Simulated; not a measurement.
## What a change does: single-point calculation on PbTe

System: PbTe (Fm-3m, 2 atoms in the cell).
Method of the first run: DFT, LDA, PAW with the program's default frozen-core files, scalar-relativistic, no spin polarisation.

Its volume is 0.88 times that of the source entry. Text and figures count atoms from 1; the logs count them from 0 in places.

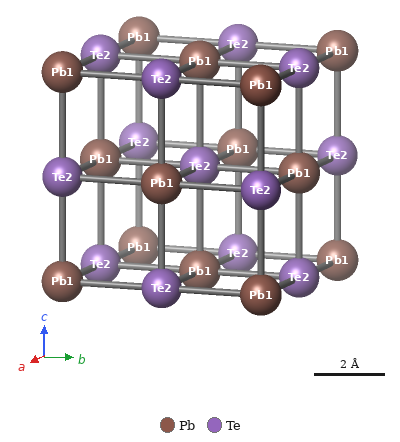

The input geometry (ball-and-stick view of the cell 4 times as large as that of the calculation, set on its symmetry axes, seen slightly off an axis; atoms are numbered from 1 in the order of the input). Near neighbours in the crystal (not all of them lie inside the picture): Pb has 6 Te at 3.06 Å; Te has 6 Pb at 3.06 Å.

## The input, the first run
```yaml
crystal:
  lattice:
    - [0.0, 3.0573671801, 3.0573671801]
    - [3.0573671801, 0.0, 3.0573671801]
    - [3.0573671801, 3.0573671801, 0.0]
  atoms:
    - { symbol: Pb, position: [0.0, 0.0, 0.0] }
    - { symbol: Te, position: [0.5, 0.5, 0.5] }
kpoints:
  mp_grid: { grid: [12, 12, 12] }
scf:
  occupations: { method: fermi_dirac, width: 0.08 }
hamiltonian:
  xc: lda
  pseudopotentials: { kind: paw }
output:
  forces: true
  stress: true
  eigenvalues: true
  populations: true
  write_density: true
  write_potential: true
  elf: true
  volumetric_format: npy
```

Command:
```bash
dft run input.yaml --threads 1 --pin off --max-ram 2048MiB --backend cpu --events-out ev --progress --plain --runs-dir out
```

Hardware: 1 thread of Arm Neoverse V1, 24 GiB of memory available, shared host.

## Output, shortened to warnings, some set-up lines, iterations and results (the first run)
```
Basis set: ecut = 420 eV, 1139 PW (Γ)
Symmetry: 48 space group operations
k-points: 72 of 1728
Initial density: superposition of atomic densities (neutral atoms: chi_scale 0, normalization atom), corrected by the library's trained network
[...]
SCF iter   1: F=—  HF=-18430.095345 eV  |F-HF|=—  |Δ(HF+E_count)|=         —  Δρ=4.72e-3  dr2=5.66e-3  ethr=1.77e-3  ⟨swp⟩=6.2  Hψ=7184  notcnv=0
SCF iter   2: F=—  HF=-18430.091507 eV  |F-HF|=—  |Δ(HF+E_count)|=   3.84e-3  Δρ=2.04e-3  dr2=9.53e-4  ethr=1.89e-5  ⟨swp⟩=2.1  Hψ=2487  notcnv=0
SCF iter   3: F=—  HF=-18430.091291 eV  |F-HF|=—  |Δ(HF+E_count)|=   2.16e-4  Δρ=2.13e-4  dr2=2.73e-5  ethr=3.18e-6  ⟨swp⟩=2.8  Hψ=2424  notcnv=0
SCF iter   4: F=—  HF=-18430.091274 eV  |F-HF|=—  |Δ(HF+E_count)|=   1.68e-5  Δρ=8.64e-5  dr2=6.95e-6  ethr=9.08e-8  ⟨swp⟩=2.0  Hψ=2449  notcnv=0
SCF iter   5: F=—  HF=-18430.091272 eV  |F-HF|=—  |Δ(HF+E_count)|=   2.11e-6  Δρ=4.07e-5  dr2=4.99e-7  ethr=2.32e-8  ⟨swp⟩=2.0  Hψ=1678  notcnv=0
SCF iter   6: F=-18430.091271 eV  HF=-18430.091271 eV  |F-HF|=1.20e-8  |Δ(HF+E_count)|=   2.36e-7  Δρ=9.61e-6  dr2=2.52e-8  ethr=3.33e-10  ⟨swp⟩=10.0  Hψ=10716  notcnv=0
SCF 1 converged in 6 iterations: F = -18430.091271 eV  dr2 = 2.52e-8
SCF converged after 6 iterations
Free energy (F): -18430.091271 eV
Harris-Foulkes:  -18430.091271 eV  (|F-HF|=1.20e-8)
Internal energy: -18430.090595 eV  (E = F + TS)
E sigma→0 (E₀):  -18430.090933 eV
Entropy (-TS):   -0.000676 eV (-0.338 meV/atom)
Fermi energy:    11.423946 eV
--- Per-component energies (eV) ---
  E_band       = -257.192030
  E_kinetic    = 475.520963
  E_local      = -2143.828864  (includes V_loc(G=0)·N_el)
  E_nonlocal   = 49.745037
  E_hartree    = 1160.586464
  E_xc         = -345.989487
  E_vxc        = -242.156670  (∫ρ·V_xc dr)
  E_paw        = -14611.784439  (= ΣΔE_a)
  E_vpaw       = -717.652761  (= ΣTr[D̂ρ^β])
  E_aug_tail   = -0.000165  (compensation charges beyond the density's cutoff)
  E_ewald      = -3014.941051
  E_core_change = 0.600948  (= ΣΔE_core)
  E_smearing   = -0.000676  (= −TS)
  E_closure    = 0.000000  (closes the sum)
  Σ components = -18430.091271   (vs F -18430.091271, Δ=0.00e0)
--- Forces (eV/Å), atoms counted from 1 ---
  atom   1  Pb    -0.00000000     0.00000000    -0.00000000
  atom   2  Te     0.00000000     0.00000000    -0.00000000
  max |Σ_I F_I| component: 2.66e-29 eV/Å
--- Stress (GPa, compression-positive) ---
        8.265582       0.000000      -0.000000
        0.000000       8.265582       0.000000
        0.000000      -0.000000       8.265582
  P = ⅓ Tr σ = 8.2656 GPa (82.656 kbar)
--- Löwdin populations: 2 sites ---
  site symbol       q [e]
     0     Pb     13.9018
     1     Te     16.0240
  spilling = 0.002472 (of n_electrons = 30.000000)
```

The input of the second run differs as follows (lines with − go, lines with + come):
```diff
-    - [0.0, 3.0573671801, 3.0573671801]
-    - [3.0573671801, 0.0, 3.0573671801]
-    - [3.0573671801, 3.0573671801, 0.0]
+    - [0.0, 2.7494555307, 2.7494555307]
+    - [2.7494555307, 0.0, 2.7494555307]
+    - [2.7494555307, 2.7494555307, 0.0]
-  pseudopotentials: { kind: paw }
+  pseudopotentials: { kind: paw, core: large }
-  populations: true
```

Predict how the results change.

The total energies belong to different models, so their difference says nothing on which is more stable or more accurate. The pressure goes from 8.27 to 58.91 GPa. The volume per atom goes from 28.58 to 20.78 Å³. The SCF takes 7 iterations against 6. The plane waves at Γ go from 1139 to 869. The two runs start from different initial densities, which also moves the count.

## Output, shortened to warnings, some set-up lines, iterations and results (the second run)
```
Basis set: ecut = 420 eV, 869 PW (Γ)
Symmetry: 48 space group operations
k-points: 72 of 1728
Initial density: superposition of atomic densities (chi_scale 0.1, normalization cell, long waves kept (reshape's long-wave potential 0.00 eV rms))
[...]
SCF iter   1: F=—  HF=-16392.607685 eV  |F-HF|=—  |Δ(HF+E_count)|=         —  Δρ=2.50e-2  dr2=3.59e-1  ethr=3.10e-3  ⟨swp⟩=6.5  Hψ=6637  notcnv=0
SCF iter   2: F=—  HF=-16392.497804 eV  |F-HF|=—  |Δ(HF+E_count)|=   1.10e-1  Δρ=1.41e-2  dr2=1.12e-1  ethr=1.79e-3  ⟨swp⟩=2.1  Hψ=1856  notcnv=0
SCF iter   3: F=—  HF=-16392.461667 eV  |F-HF|=—  |Δ(HF+E_count)|=   3.61e-2  Δρ=3.15e-3  dr2=3.68e-3  ethr=5.59e-4  ⟨swp⟩=4.0  Hψ=2253  notcnv=0
SCF iter   4: F=—  HF=-16392.461077 eV  |F-HF|=—  |Δ(HF+E_count)|=   5.90e-4  Δρ=5.23e-4  dr2=1.51e-4  ethr=1.84e-5  ⟨swp⟩=2.2  Hψ=1335  notcnv=0
SCF iter   5: F=—  HF=-16392.461072 eV  |F-HF|=—  |Δ(HF+E_count)|=   5.70e-6  Δρ=1.39e-4  dr2=8.94e-6  ethr=7.53e-7  ⟨swp⟩=2.3  Hψ=1335  notcnv=0
SCF iter   6: F=—  HF=-16392.461070 eV  |F-HF|=—  |Δ(HF+E_count)|=   2.25e-6  Δρ=2.32e-5  dr2=1.48e-7  ethr=4.47e-8  ⟨swp⟩=2.1  Hψ=1609  notcnv=0
SCF iter   7: F=-16392.461069 eV  HF=-16392.461069 eV  |F-HF|=9.40e-9  |Δ(HF+E_count)|=   6.45e-8  Δρ=8.35e-6  dr2=2.08e-8  ethr=5.00e-10  ⟨swp⟩=11.1  Hψ=7940  notcnv=0
SCF 1 converged in 7 iterations: F = -16392.461069 eV  dr2 = 2.08e-8
SCF converged after 7 iterations
Free energy (F): -16392.461069 eV
Harris-Foulkes:  -16392.461069 eV  (|F-HF|=9.40e-9)
Internal energy: -16392.453041 eV  (E = F + TS)
E sigma→0 (E₀):  -16392.457055 eV
Entropy (-TS):   -0.008029 eV (-4.014 meV/atom)
Fermi energy:    15.793377 eV
--- Per-component energies (eV) ---
  E_band       = 59.857549
  E_kinetic    = 376.821867
  E_local      = -980.198497  (includes V_loc(G=0)·N_el)
  E_nonlocal   = 397.156595
  E_hartree    = 417.953125
  E_xc         = -578.082840
  E_vxc        = -228.616390  (∫ρ·V_xc dr)
  E_paw        = -14393.815501  (= ΣΔE_a)
  E_vpaw       = -341.206751  (= ΣTr[D̂ρ^β])
  E_aug_tail   = 0.000051  (compensation charges beyond the density's cutoff)
  E_ewald      = -1632.409290
  E_core_change = 0.121450  (= ΣΔE_core)
  E_smearing   = -0.008029  (= −TS)
  E_closure    = -0.000000  (closes the sum)
  Σ components = -16392.461069   (vs F -16392.461069, Δ=0.00e0)
--- Forces (eV/Å), atoms counted from 1 ---
  atom   1  Pb     0.00000000    -0.00000000    -0.00000000
  atom   2  Te    -0.00000000     0.00000000     0.00000000
  max |Σ_I F_I| component: 3.68e-30 eV/Å
--- Stress (GPa, compression-positive) ---
       58.908617       0.000000       0.000000
        0.000000      58.908617      -0.000000
       -0.000000       0.000000      58.908617
  P = ⅓ Tr σ = 58.9086 GPa (589.086 kbar)
```

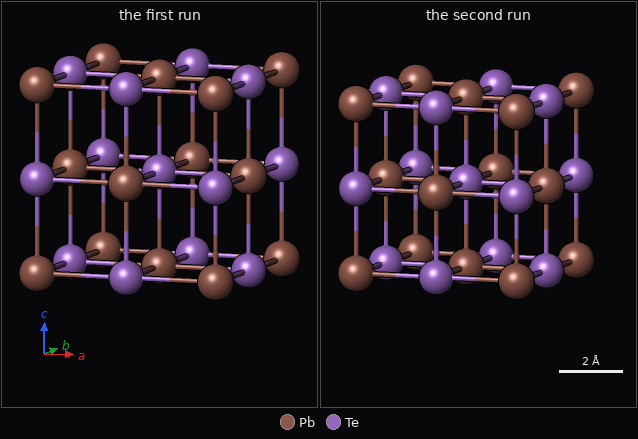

The two input geometries at one scale (ball-and-stick view of the cell 4 times as large as that of the calculation, set on its symmetry axes, seen slightly off an axis). The atoms keep their places relative to the cell (all moves are under 0.005 Å). Cell: a = b = c 6.115 → 5.499 Å (−10.1 %). Volume −27.3 %. Among the contacts that change: Pb–Te 3.057 → 2.749 Å.

## The two runs side by side

| quantity | the first run | the second run |
| --- | --- | --- |
| outcome | converged | converged |
| free energy per atom (eV) | −9215.0456 | −8196.2305 |
| energy per atom, smearing taken to zero (eV) | −9215.0455 | −8196.2285 |
| pressure (GPa) | 8.27 | 58.91 |
| volume per atom (Å³) | 28.58 | 20.78 |
| largest force (eV/Å) | 0.000 | 0.000 |
| SCF iterations | 6 | 7 |
| irreducible k-points | 72 | 72 |
| plane waves at Γ | 1139 | 869 |
| wall time (shared host) | 5.5 s | 4 s |

For both runs: Spin–orbit coupling is left out, which matters for Pb. For the first run: The cell is under a pressure of 8.3 GPa at this level, so it is not at its volume of zero pressure. For the second run: The cell is under a pressure of 59 GPa at this level, so it is not at its volume of zero pressure.
